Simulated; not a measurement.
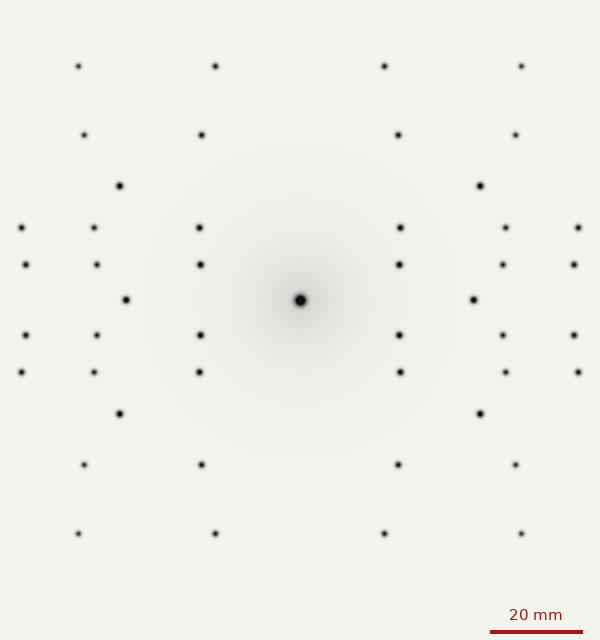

Simulated X-ray rotation photograph: Cu Kα radiation (λ = 1.5418 Å), cylindrical film of radius 57.3 mm unrolled, rotation axis vertical and normal to the beam, kinematic intensities without Lorentz or polarisation factors, the film spanning ±63° about the beam; spots down to d = 1.49 Å.

What lattice repeat along the rotation axis do the layer lines give?

The first layer line lies 7.7 mm from the equator, so tan ν = 0.135, sin ν = 0.133 and the period is λ/sin ν = 11.55 Å. Further lines follow at 15.9, 25.0, 36.2, 51.4 mm.

The crystal is K, space group Fm-3m (No. 225), a = 6.67 Å. Structure: the input geometry of an electronic-structure calculation (not necessarily at equilibrium); the starting structure was generated, so it need not be a known form of this composition.

About which axis was it rotated?

About [111] (or an equivalent direction), whose length in the conventional cell is 11.550 Å.

Run time: the run behind this took 5.7 s of wall time on one thread of Intel Xeon Platinum 8259CL (Skylake/Cascade Lake). The host was shared with other jobs. The program was a development build.
